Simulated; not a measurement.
Al3Ga4N7: several calculations on one system

**1. Relaxation**

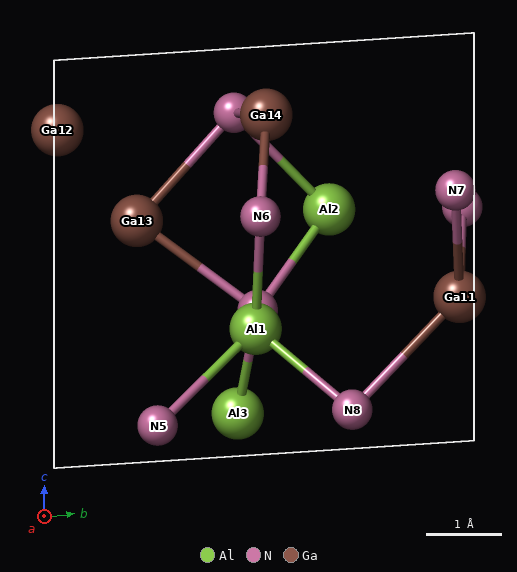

This is the input geometry for a relaxation of an amorphous cell of composition Al$_{3}$Ga$_{4}$N$_{7}$ (coarse preliminary run). The picture is a ball-and-stick view of the cell of the calculation, seen along the a axis.

Case: the last frame of the dynamics.

Theory: DFT PBE, scalar-relativistic, plane waves, PAW.

The input:
```yaml
crystal:
  lattice:
    - [5.42341, -0.021816, -0.102099]
    - [-0.021816, 5.673736, 0.183245]
    - [-0.102099, 0.183245, 5.499889]
  atoms:
    - { symbol: Al, position: [0.6061597747, 0.4802125495, 0.3094348997] }
    - { symbol: Al, position: [0.1100772625, 0.6551133854, 0.5902253106] }
    - { symbol: Al, position: [0.0431404362, 0.4375187349, 0.1046614761] }
    - { symbol: "N", position: [0.4599829182, 0.9721532537, 0.5749651653] }
    - { symbol: "N", position: [0.7533418537, 0.2466750711, 0.0879437801] }
    - { symbol: "N", position: [0.7939413121, 0.4916497963, 0.5839578043] }
    - { symbol: "N", position: [0.9790464116, 0.9559594926, 0.6170189971] }
    - { symbol: "N", position: [0.7652917169, 0.7101667753, 0.0956801286] }
    - { symbol: "N", position: [0.2421392964, 0.4282740876, 0.8426293962] }
    - { symbol: "N", position: [0.2469674617, 0.4850394872, 0.3550803803] }
    - { symbol: Ga, position: [0.7308786707, 0.9657934068, 0.3550426269] }
    - { symbol: Ga, position: [0.7315401548, 0.0079687335, 0.8282371526] }
    - { symbol: Ga, position: [0.2115839653, 0.1972406432, 0.5930146781] }
    - { symbol: Ga, position: [0.58659917, 0.5054109849, 0.8323117451] }
  symmetry: { detect: false }
basis:
  ecutwfc: 420
kpoints:
  mp_grid: { grid: [3, 2, 3], shift: [0.0, 0.5, 0.0] }
hamiltonian:
  xc: pbe
scf:
  occupations: { method: gaussian, width: 0.1 }
  lower_state_search: "off"
output:
  forces: true
  stress: true
  eigenvalues: true
relax:
  adjacent_minimum: "off"
  f_tol: 0.04
  max_steps: 70
  cell: { stress_tol: 0.3 }
```

Command:
```bash
dft run input.yaml --threads 2 --pin off --max-ram 5120MiB --backend cpu --events-out ev --progress --plain --runs-dir out
```

### What does the optimiser find from here?

Ga14 moves most relative to the cell: 0.88 Å roughly along [−1 3 0]. Largest moves by element: Ga 0.88 Å, N 0.46 Å, Al 0.39 Å. The volume changes by +3.5 %, with a 5.424 → 5.558 Å (+2.5 %), b 5.677 → 5.625 Å (−0.9 %), c 5.504 → 5.598 Å (+1.7 %), α 86.2° → 91.2°, β 92.1° → 88.2°, γ 90.5° → 88.6°. Among the contacts that change: N5–Ga14 2.147 → 3.330 Å, N8–Ga12 2.172 → 3.280 Å, N6–Ga12 2.999 → 2.028 Å, N4–Ga14 2.994 → 2.025 Å. New near contacts form, among them: N4–Ga14 (2.99 → 2.02 Å), N6–Ga12 (3.00 → 2.03 Å). Near contacts open, among them: N5–Ga14 (2.15 → 3.33 Å), N8–Ga12 (2.17 → 3.28 Å). Among the angles between lasting bonds that change: Al3–N8–Ga14 83.8° → 113.3°, Al1–N5–Ga12 153.5° → 125.4°, Ga11–N5–Ga12 88.8° → 116.8°. After 12 accepted moves (15 points after the start) the energy has fallen by 2.417 eV per cell of the calculation. Largest force component left free by the constraints: 2.1 eV/Å at the start, 0.037 eV/Å at the end. Pressure: 5.89 GPa at the start and 0.05 GPa at the end. The line search rejected the trial step at point 10 of the run, counted from 0. At 2 points the geometry stayed and the basis and grid were re-selected for the new cell (energy shift of 40.1 meV per cell of the calculation at most each time). The run took 3.4 min on 2 threads of Intel(R) Xeon(R) Processor @ 2.50GHz (Skylake/Cascade Lake), with other jobs on the host, peak memory 0.5 GiB.

The structure at the end:

```
CELL_PARAMETERS angstrom
5.55688 0.06662 0.08659
0.07177 5.62413 -0.05920
0.09059 -0.05746 5.59704
ATOMIC_POSITIONS crystal
Al 0.58504 0.44393 0.30202
Al 0.05822 0.61093 0.60076
Al 0.03026 0.44214 0.10697
N 0.51954 0.95664 0.62699
N 0.77969 0.20854 0.11944
N 0.75027 0.45371 0.60271
N 0.00172 0.94219 0.58146
N 0.73981 0.67288 0.11653
N 0.23335 0.46943 0.84113
N 0.24743 0.43156 0.35658
Ga 0.76374 0.94209 0.32555
Ga 0.75842 0.14277 0.77955
Ga 0.25224 0.16836 0.59488
Ga 0.54097 0.65399 0.81562
```

After the run, drawn alike:

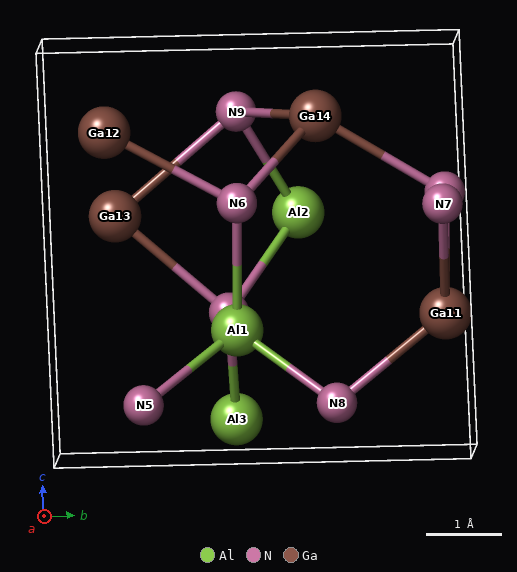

Limits of the set-up: the periodic images lie only 5.4 Å apart, so the values are limited by the cell's size.

**2. Dynamics**

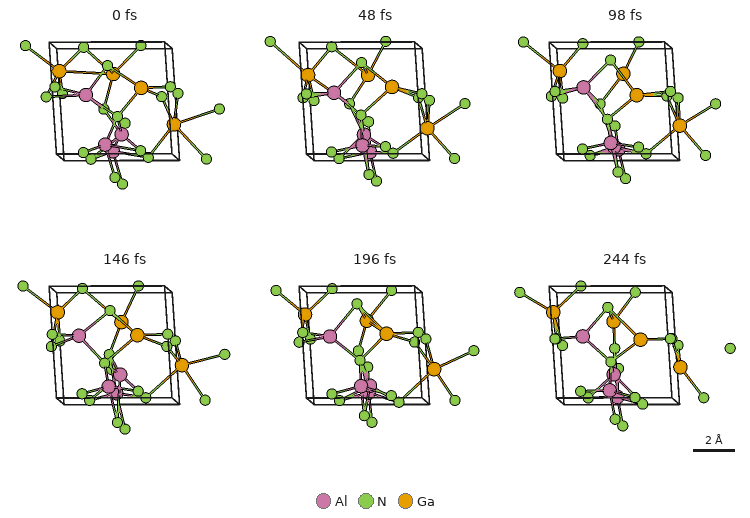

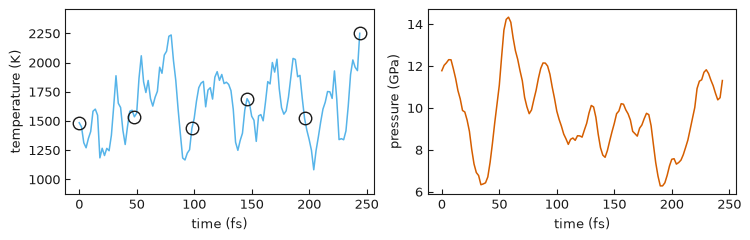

A Born-Oppenheimer molecular dynamics run of an amorphous cell of composition Al₃Ga₄N₇ (14 atoms in the cell), 244 fs long. It starts from the last geometry of an earlier run, with fresh velocities. Frames and the history of the run. A ball-and-stick model of the simulation cell, seen from a free direction. Bonds to atoms that aren't drawn are left out.

Level of theory: DFT PBE, scalar-relativistic, plane waves, PAW. Settings: plane-wave cutoff 420 eV; k-point mesh 1 × 1 × 1; Fermi-Dirac smearing 0.138 eV; set temperature 1600 K; time step 2 fs.

> What happens in this trajectory?

In the second half of the run the atoms are, in the root-mean-square, this far from where they began (common drift taken out): Ga 0.42 Å, N 0.39 Å, Al 0.34 Å. Against the typical shortest distance between atoms in the first frame, about 1.8 Å these are large excursions, but over 244 fs one can't yet tell strong vibration from the start of diffusion. Over the second half the temperature averages 1655 K (spread ±248 K). The potential energy in the second half lies on average 105 meV per atom below the first frame. The mean pressure there is 9.1 GPa.

Limits of the set-up: the periodic images lie only 5.4 Å apart, so the values are limited by the cell's size.

The run took 4.2 min on 2 threads of Intel(R) Xeon(R) Processor @ 2.50GHz (Skylake/Cascade Lake) (shared host), peak memory 0.38 GiB.

**3. Dynamics**

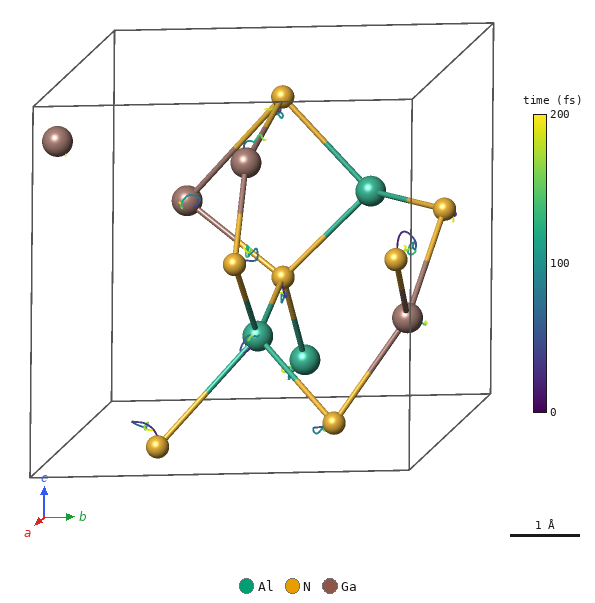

Molecular dynamics of an amorphous cell of composition Al₃Ga₄N₇ (14 atoms in the cell), 200 fs long. It starts from the last geometry of an earlier run, with fresh velocities. Lines trace each atom's path, coloured by time; spheres stand at the starting positions. Seen slightly off an axis in the simulation cell.

These are results of DFT PBE, scalar-relativistic, plane waves, PAW, not measurements. Set-up: plane-wave cutoff 420 eV; k-point mesh 1 × 1 × 1; Fermi-Dirac smearing 0.05 eV; set temperature 300 K; time step 2 fs.

Input file:
```yaml
crystal:
  lattice:
    - [5.42341, -0.021816, -0.102099]
    - [-0.021816, 5.673736, 0.183245]
    - [-0.102099, 0.183245, 5.499889]
  atoms:
    - { symbol: Al, position: [0.5732099595, 0.5070417337, 0.2838098775] }
    - { symbol: Al, position: [0.2545984807, 0.7339341097, 0.6044427164] }
    - { symbol: Al, position: [0.0344275448, 0.5169896011, 0.1088464133] }
    - { symbol: "N", position: [0.4804190836, 0.9770446745, 0.5972701668] }
    - { symbol: "N", position: [0.7602594452, 0.2849174384, 0.028375264] }
    - { symbol: "N", position: [0.8332246298, 0.4993802876, 0.5305704686] }
    - { symbol: "N", position: [0.9945941856, 0.9596937198, 0.5675084596] }
    - { symbol: "N", position: [0.7746924953, 0.7530280511, 0.0856566438] }
    - { symbol: "N", position: [0.2576521925, 0.5001629793, 0.8639282382] }
    - { symbol: "N", position: [0.2538334156, 0.5042016274, 0.3765384049] }
    - { symbol: Ga, position: [0.728170297, 0.9346641086, 0.356286734] }
    - { symbol: Ga, position: [0.7123199136, 0.003741945, 0.8475476193] }
    - { symbol: Ga, position: [0.1589972376, 0.2292081854, 0.5691528048] }
    - { symbol: Ga, position: [0.6104096437, 0.4798494533, 0.7590903005] }
  symmetry: { detect: false }
basis:
  ecutwfc: 420
  xc_grid: 1
kpoints:
  mp_grid: { grid: [1, 1, 1], shift: [0.25, 0.25, 0.25] }
hamiltonian:
  xc: pbe
scf:
  occupations: { method: fermi_dirac, width: 0.05 }
  lower_state_search: "off"
  convergence: { dr2_threshold: 1.0e-05 }
output:
  forces: true
  stress: true
md:
  timestep: 2.0
  n_steps: 100
  ensemble: nvt_langevin
  friction: 0.015
  temperature: 300.0
  initial_velocities: maxwell_boltzmann
  seed: 33507
```

Run as
```bash
dft run input.yaml --threads 2 --pin off --max-ram 5120MiB --backend cpu --events-out ev --progress --plain --runs-dir out
```

What do the traces tell about the motion?

In the second half of the run the atoms are, in the root-mean-square, this far from where they began (common drift taken out): Al 0.42 Å, Ga 0.32 Å, N 0.25 Å. Against the typical shortest distance between atoms in the first frame, about 1.8 Å these are large excursions, but over 200 fs one can't yet tell strong vibration from the start of diffusion. The mean temperature in the second half is 399 K (standard deviation 59 K). That is above the set 300 K, because the structure releases potential energy faster than the thermostat removes it. The potential energy still changes at the end, so equilibrium isn't shown. The potential energy in the second half lies on average 187 meV per atom below the first frame. The first frame is far from relaxed (forces up to 3.8 eV/Å), so much of the motion is the structure settling. The mean pressure there is 5.2 GPa.

Limits of the set-up: the periodic images lie only 5.4 Å apart, so the values are limited by the cell's size.

The run took 2.8 min on 2 threads of Intel(R) Xeon(R) Processor @ 2.50GHz (Skylake/Cascade Lake) (shared host), peak memory 0.37 GiB.
